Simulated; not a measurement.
TiCo

The calculation's input:

```
crystal:
  lattice:
    - [1.6174650341, 1.6174650341, 3.8090836942]
    - [1.6174650341, 3.8090836942, 1.6174650341]
    - [3.8090836942, 1.6174650341, 1.6174650341]
  atoms:
    - { symbol: Co, position: [0.0, 0.0, 0.0], spin: 3.5 }
    - { symbol: Ti, position: [0.5, 0.5, 0.5] }
basis:
  ecutwfc: 420
kpoints:
  mp_grid: { grid: [18, 18, 18] }
hamiltonian:
  xc: pbesol
scf:
  occupations: { method: gaussian, width: 0.1 }
  lower_state_search: "off"
output:
  forces: true
  stress: true
  eigenvalues: true
  populations: true
  write_density: true
  write_potential: true
  elf: true
  volumetric_format: npy
magnetization:
  spin_polarized: true
```

Command:

```sh
dft run input.yaml --threads 1 --pin off --max-ram 2560MiB --backend cpu --events-out ev --progress --plain --runs-dir out
```

Below, planes, directions and counts refer to the conventional cell (a = 3.10 Å, b = 3.10 Å, c = 12.20 Å, α = 90.00°, β = 90.00°, γ = 120.00°).

Space group R-3m; started from the CuPt (L1_1) prototype, which need not be the ambient phase; computed pressure about −25 GPa in this cell; spin-polarised.

Theory: DFT PBEsol, scalar-relativistic, plane waves, PAW.

Predict the valence pseudo-density, electron localisation function and spin density between the atoms.

Ti–Co (2.71 Å): the density is about 0.24 e/Å³ at the midpoint; the ELF is about 0.30 at the midpoint (no localised pair shows between them).
The largest spin moments sit on Co: +1.0 μB (×3) in one cell of 6 atoms, with smaller moments on other sites: Ti (up to −0.26 μB): parallel moments on the main sites in this solution. The cell of the calculation (2 atoms) carries 0.6 μB of net spin moment.

Does the calculation make it a metal, or give it a gap?

It is metallic or semimetallic at this level of theory: no gap opens.

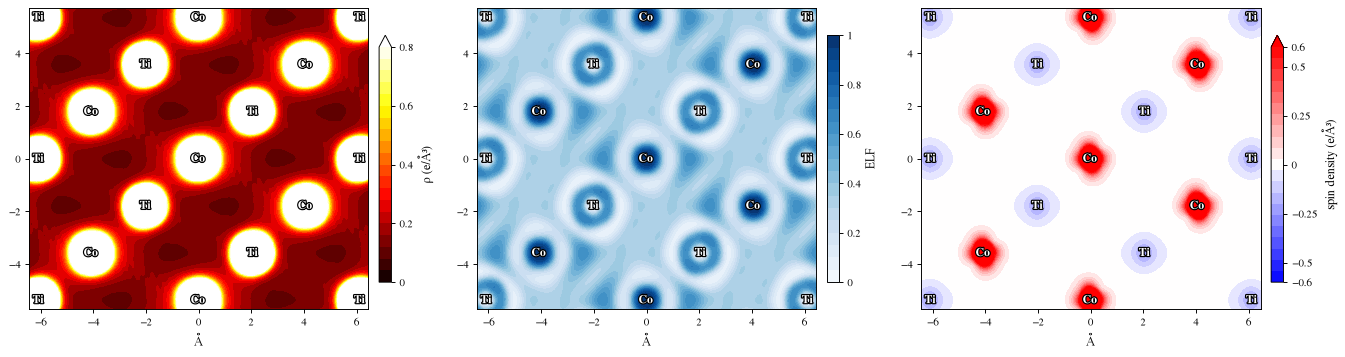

Computed valence pseudo-density, electron localisation function and spin density on the (110) plane of the conventional cell, in this order. 

Core electrons are frozen (PAW), and the valence fields are smoothed inside the atomic spheres.

Run time: the PBEsol single point behind this (2 atoms in its input) took 3.2 min of wall time on one thread of AMD EPYC (Zen 3), with a peak memory of 0.83 GiB. The host was shared, and the program was a development build.
